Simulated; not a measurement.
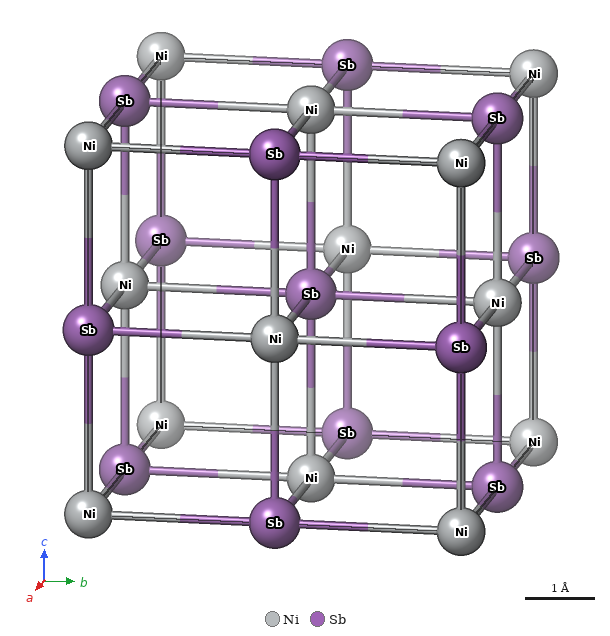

Shown here is a ball-and-stick view of the crystal, taken slightly off an axis. The wireframe shows the conventional unit cell. Cell: a = 5.57 Å, b = 5.57 Å, c = 5.57 Å, α = 90.00°, β = 90.00°, γ = 90.00°.

The structure is a generated cell, made by putting these elements into a known structure type (the compound may or may not exist in this form); no relaxation was done. It was the input of a calculation with the program.

Q: In words:

A: The material is NiSb. It belongs to space group Fm-3m (No. 225) and has a face-centred cubic lattice. This arrangement goes by the name rock salt (NaCl type). The cell has 8 atoms, namely 4 Ni, 4 Sb. About every Ni there are six Sb in an octahedral arrangement at about 2.8 Å. The coordination shell of Sb holds six Ni in an octahedral arrangement at about 2.8 Å. The bonds build a three-dimensional framework.

Level of theory and settings: unnamed code, DFT, PAW plane waves, r2SCAN+U, a cutoff energy of 500 eV, k-points about 0.31 Å⁻¹ apart, Fermi-Dirac smearing of 0.1 eV, U_eff = 2.44 eV on Ni d, collinear spins.

Q: Which atoms carry magnetic moments in this run, and how do they order?

A: The state reached has parallel main moments. Sizes: Ni 0.9 μB; net moment 1.4 μB in the run's cell of 4 atoms.

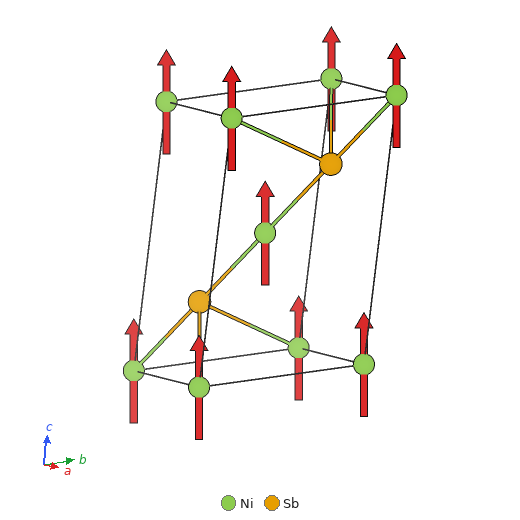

Site moments above 0.25 μB as arrows, small induced ones on non-metal atoms left out (red along the largest or up, blue against, purple across). The run's cell of 4 atoms is drawn in a reduced setting, so axes and origin can differ from the first picture.

Q: How large a gap does the method give, if there is one?

A: No gap: in this calculation bands cross the Fermi level.

Q: How are the electrons shared out in a Bader analysis?

A: Ni +0.08 e; Sb -0.08 e.

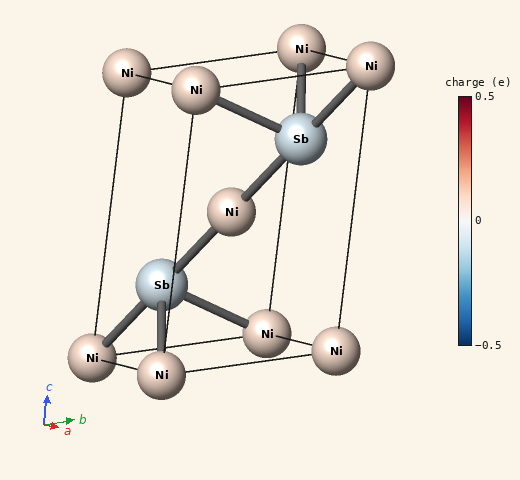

The atoms coloured by those charges. The run's cell of 4 atoms is drawn in a reduced setting, so axes and origin can differ from the first picture.

Q: Does the calculation find this structure at rest?

A: No. All forces vanish to within 0.01 eV/Å. The pressure is -9.1 GPa, so the cell would contract.

Cost: the run behind this (4 atoms in its input) took 6 min (wall time) on one thread (processor not recorded). The program was a development build.
